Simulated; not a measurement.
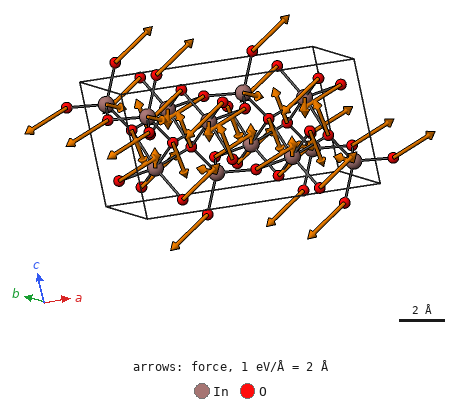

Starting geometry of solid In₂O₃ (built on the beta-gallia host type) with the computed forces as orange arrows. Style: ball-and-stick. Shown: the conventional cell (2 times the calculation's cell), from a free direction. Lengths and directions refer to the drawn axes.

Level of theory: DFT, PBE, plane waves, PAW. Settings: plane-wave cutoff 420 eV; k-point mesh 8 × 8 × 4; occupations fermi dirac; smearing width 0.02 eV; no spin polarisation; cell and atoms relaxed; force threshold 0.005 eV/Å.

> Is this structure relaxed? If not, where do the atoms go?

It isn't relaxed: the largest force vector, on O atoms, is 1.27 eV/Å. The final displacements follow the starting forces only in part (cosine between the two patterns 0.37). The largest moves relative to the cell, 0.14 Å, are those of In and O atoms. By element the largest moves are In 0.14 Å, O 0.14 Å. The drawn cell changes as follows: a 12.950 → 13.270 Å (+2.5 %), b 3.214 → 3.424 Å (+6.6 %), c 6.135 → 6.559 Å (+6.9 %), β 103.8° → 104.6°; the volume changes by +16.3 %. Among the contacts that change: In–O 2.055 → 2.194 Å, In–O 1.944 → 2.073 Å, In–O 1.974 → 2.096 Å, In–O 2.123 → 2.234 Å. Bond angles that change, for instance: O–In–O 119.4° → 127.6°, In–O–In 115.6° → 108.7°, O–In–O 91.9° → 88.0°. The space group stays C2/m (No. 12). The energy falls by 2.043 eV per cell of the calculation in 11 accepted moves (16 points after the start). The largest force component goes from 1.2 to 0.0023 eV/Å. Pressure: 33.09 GPa at the start and 0.01 GPa at the end. The line search rejected the trial steps at points 4, 7, 10 of the run, counted from 0. The SCF was repeated twice at an unchanged geometry on a basis and grid sized afresh for the cell, which shifted the energy by 0.154 eV per cell of the calculation at most.

Time and hardware: the PBE relaxation behind this (10 atoms in its input) needed 2.8 min on 2 threads of AMD EPYC 7R13 (Zen 3), with a peak memory of 0.94 GiB. Launch command: `dft run input.yaml --threads 2 --pin off --max-ram 20275MiB --backend cpu --events-out ev --progress --plain --runs-dir out`. The machine was shared, and the program was a development build.
